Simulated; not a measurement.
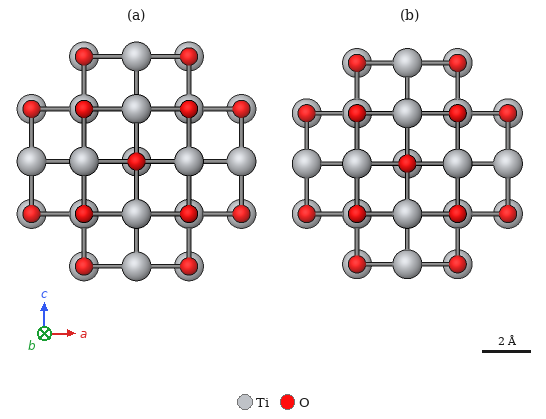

The structure of a crystal of TiO (a generated structure, set up in Fm-3m) before (left) and after (right) a relaxation, at one scale.

Style: ball-and-stick. Shown: the conventional cell (4 times the calculation's cell), along the b axis. Lengths and directions refer to the drawn axes.

Case: cell and atoms relaxed from a first guess.

Computed with DFT, PBE, PAW with the program's default frozen-core files, scalar-relativistic. (plane-wave cutoff 420 eV; k-point mesh 14 × 14 × 14; occupations fermi dirac; smearing width 0.05 eV; no spin polarisation; cell and atoms relaxed; force threshold 0.005 eV/Å; at most 80 steps)

Summarise the run.

Answer. Over 4 accepted moves (6 points after the start) the energy falls by 97.1 meV per atom. All forces vanish by symmetry, so only the cell relaxes. The pressure goes from −21.05 to −0.01 GPa. At 2 points the geometry stayed and the basis and grid were re-selected for the new cell (energy shift of 2.7 meV per atom at most each time). No atom moves by more than 0.005 Å relative to the cell. Cell: a = b = c 4.465 → 4.281 Å (−4.1 %). Volume −11.8 %. Some distances before and after: Ti–Ti 3.157 → 3.027 Å, O–Ti 2.232 → 2.141 Å. The space group stays Fm-3m (No. 225). The run took of the order of 10 core-seconds on a shared host.
